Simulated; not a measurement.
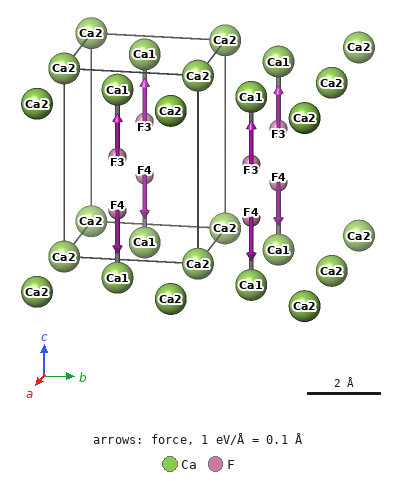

Starting geometry of crystalline CaF (a generated structure, set up in P4/mmm) (coarse preliminary run) with the computed forces as purple arrows. The picture is a ball-and-stick view of the cell of the calculation, repeated 2 × 2 × 1 with one cell outlined, seen slightly off an axis.

Computed with DFT PBE, scalar-relativistic, plane waves, PAW.

Input
```yaml
crystal:
  lattice:
    - [3.78509673, 0.0, 0.0]
    - [0.0, 3.78509673, 0.0]
    - [0.0, 0.0, 5.40543885]
  atoms:
    - { symbol: Ca, position: [0.5, 0.5, 0.0] }
    - { symbol: Ca, position: [0.0, 0.0, 0.0] }
    - { symbol: F, position: [0.5, 0.5, 0.64237621] }
    - { symbol: F, position: [0.5, 0.5, 0.35762379] }
basis:
  ecutwfc: 420
kpoints:
  mp_grid: { grid: [4, 4, 4] }
hamiltonian:
  xc: pbe
scf:
  occupations: { method: gaussian, width: 0.1 }
  lower_state_search: "off"
output:
  forces: true
  stress: true
  eigenvalues: true
relax:
  adjacent_minimum: "off"
  f_tol: 0.04
  max_steps: 70
  cell: { stress_tol: 0.4 }
```

Command:
```bash
dft run input.yaml --threads 1 --pin off --max-ram 2560MiB --backend cpu --events-out ev --progress --plain --runs-dir out
```

> What follows when this structure is relaxed?

It isn't relaxed: the largest force vector, on F atoms, is 12.68 eV/Å. The atoms end up moving mostly along the starting forces (cosine between the two patterns 1.00). The energy falls by 1786 meV per atom in 14 accepted moves (18 points after the start). The largest force component goes from 13 to 0.0015 eV/Å. Pressure: 33.69 GPa at the start and 0.31 GPa at the end. The SCF was repeated 4 times at an unchanged geometry on a basis and grid sized afresh for the cell, which shifted the energy by 157 meV per atom at most. The largest moves relative to the cell, 0.69 Å, are those of F3 and F4. F3 goes along +c. Ca stays in place. The drawn cell changes as follows: a = b 3.785 → 5.335 Å (+40.9 %), c 5.405 → 7.595 Å (+40.5 %); the volume changes by +179.1 %. Near-neighbour distances that change, for instance: F3–F4 1.539 → 3.550 Å, Ca1–Ca2 2.676 → 3.772 Å, Ca1–F3 1.933 → 2.023 Å. The space group stays P4/mmm (No. 123). The run took 30 s on 1 thread of AMD EPYC 9R14 (Zen 4) (shared host), peak memory 0.49 GiB.

Limits of the set-up: the k-point mesh may be coarse for a cell with partly filled bands.
